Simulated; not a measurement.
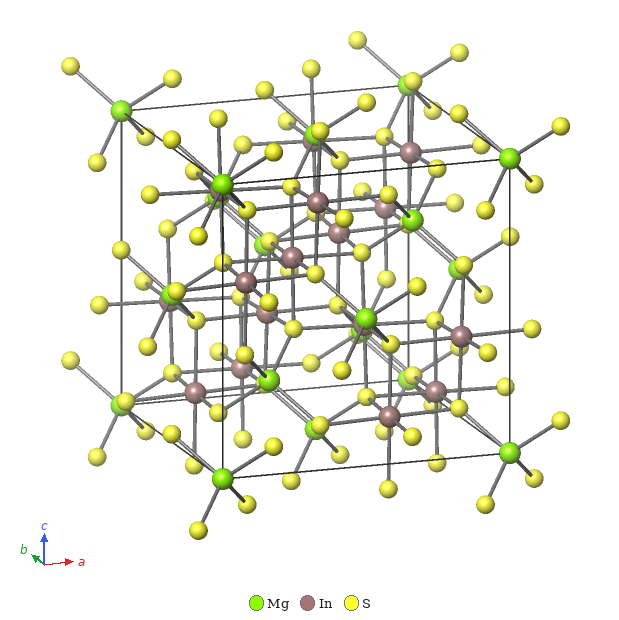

Ball-and-stick representation of a periodic structure, projected slightly off an axis. The lines enclose the conventional unit cell; boundary atoms appear with their images. A few atoms beyond the faces are included.

Treated as bonds: In–S up to 3.21 Å, Mg–S up to 3.06 Å (cut-off distances).

The composition is MgIn$_{2}$S$_{4}$.

### Which prototype does it follow?

Spinel.

### Which atoms are bonded to S?

Each S has three In and one Mg.

### What is the coordination of Mg?

Four S in a tetrahedral arrangement.

### How do the bonded atoms link up through the crystal?

The bonds build a three-dimensional framework.

The structure comes from a structure as deposited in the Crystallography Open Database. Earlier steps of the study may have refined or changed the cell and positions. It was the input of a calculation with the program.

Run time: a run of the calculation behind this (14 atoms in its input) took 24 s on one thread of Intel Xeon 6975P-C (Granite Rapids). The host was shared, so the time is rough. The program was a development build.
